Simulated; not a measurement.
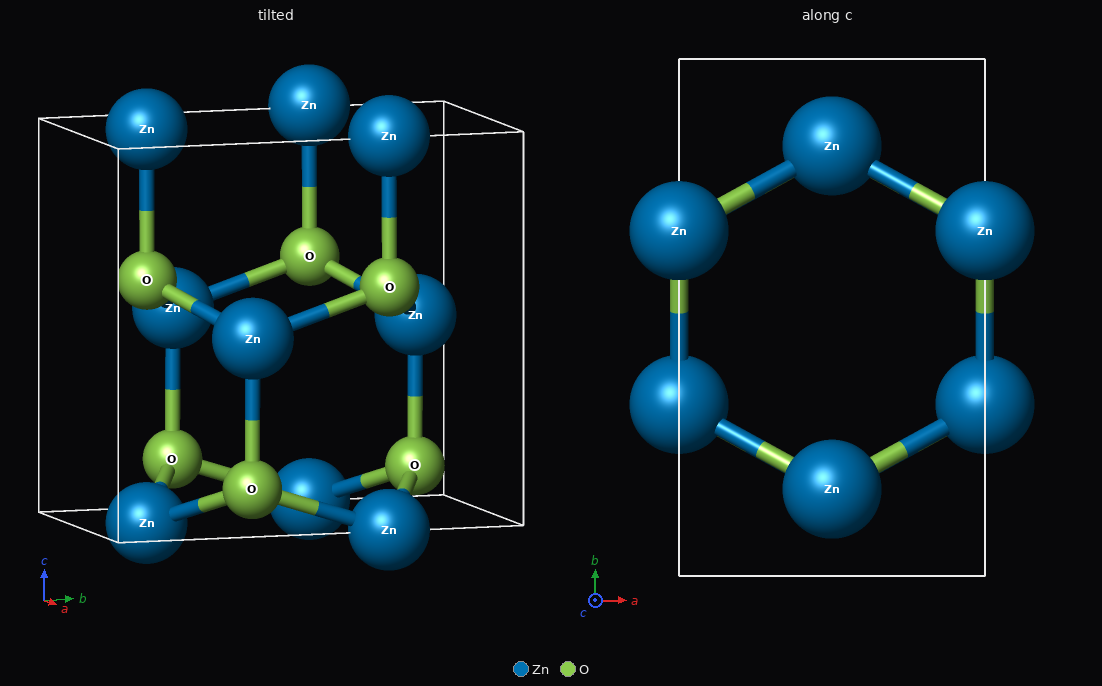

The crystal in a ball-and-stick representation, seen slightly off an axis and along the c axis. The edges of the conventional unit cell are marked.

ZnO, space group Cmc2_1 (No. 36), a = 3.316 Å, b = 5.604 Å, c = 5.211 Å, α = 90.00°, β = 90.00°, γ = 90.00°. It goes back to a structure type filled with these elements by a generator (whether the compound takes this form wasn't checked). The cell was then strained or its atoms displaced on purpose. The program was used for an electronic-structure calculation on it.

This one geometry was computed with an electronic-structure code (DFT, plane waves, PAW) at three levels of theory: HSE06, r2SCAN and PBE. It was relaxed with r2SCAN and then strained.

Question: Which level gives the highest pressure at this volume, and what does that say about its equilibrium volume?

Answer: Highest: PBE (2.4 GPa), which points to the largest equilibrium volume. Lowest, with the smallest volume: r2SCAN (-3.6 GPa). Levels within 0.5 GPa of each other can't be told apart.

Question: How does the band gap change with the level of theory?

Answer: PBE: a gap of 0.76 eV, direct; r2SCAN: a gap of 1.19 eV, direct; HSE06: a gap of 2.46 eV, direct.

Question: Collect the results in a table.

Answer:
| level | cutoff (eV) | k-mesh of the run's cell | gap (eV) | pressure (GPa) |
| --- | --- | --- | --- | --- |
| HSE06 | 420 | 6×6×4 | 2.46 | -2.0 |
| r2SCAN | 500 | 12×12×6 | 1.19 | -3.6 |
| PBE | 420 | 12×12×6 | 0.76 | 2.4 |

Gaps are taken on the k-mesh, the band path or extra points of each run.

Wall-clock times with 4 atoms in the input: PBE single point, 12 s; r2SCAN single point, 23 s; HSE06 single point, 2.1 min. They ran on 2 threads (processor not recorded). Each time covers all that its run computed. The program was a development build.
